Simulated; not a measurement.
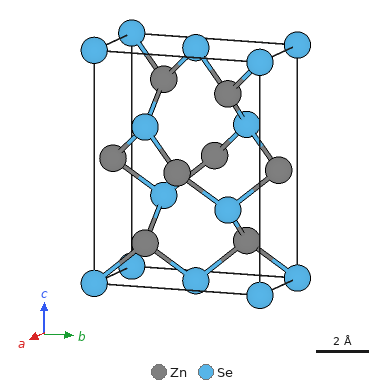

The crystal in a ball-and-stick representation, seen slightly off an axis. Thin lines show the conventional unit cell, with boundary atoms drawn in all their periodic places. Cell: a = 3.97 Å, b = 6.96 Å, c = 9.26 Å, α = 90.00°, β = 90.00°, γ = 90.00°.

The structure comes from a structure type filled with these elements by a generator (whether the compound takes this form wasn't checked). Earlier steps of the study may have refined or changed the cell and positions. It was the input of a calculation with the program.

Describe the crystal.

Answer. The material is ZnSe. It is base-centred orthorhombic, space group C222 (No. 21). In the cell are 6 Zn, 6 Se, which makes 6 formula units. Each Zn has four Se at about 2.5 Å. The neighbours of Se are four Zn at about 2.5 Å. The bonds build a three-dimensional framework.

Level of theory and settings: unnamed code, DFT PBE, scalar-relativistic, plane waves, PAW, a cutoff energy of 420 eV, k-points about 0.18 Å⁻¹ apart, Gaussian smearing of 0.02 eV, no spin polarisation.

Is it conducting or gapped at this level?

Answer. A semiconductor at this level, with a gap of 0.36 eV, indirect.

List the Bader charges.

Answer. Zn +0.75 e; Se -0.75 e.

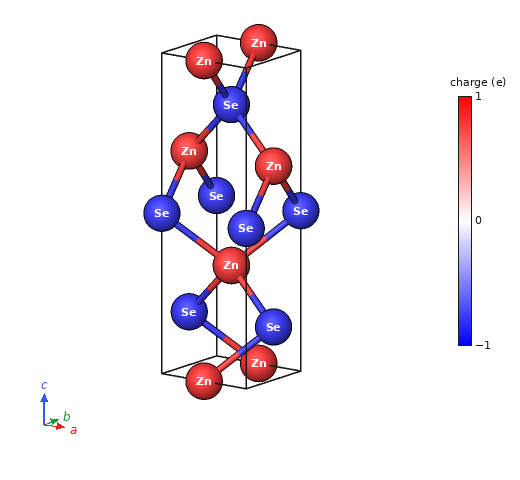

The atoms coloured by those charges. The run's cell of 6 atoms is drawn in a reduced setting, so axes and origin can differ from the first picture.

Do the forces and the stress vanish for this geometry?

Answer. Yes. All forces vanish to within 0.01 eV/Å. The pressure is 0.0 GPa, close to zero.

Run time: the PBE single point behind this (6 atoms in its input) took 9.2 min on one thread of Intel Xeon at 2.5 GHz (Skylake/Cascade Lake), with a peak memory of 1.2 GiB. The command was `dft run input.yaml --threads 1 --pin off --max-ram 2560MiB --backend cpu --events-out ev --progress --plain --runs-dir out`. The host was shared, and the program was a development build.
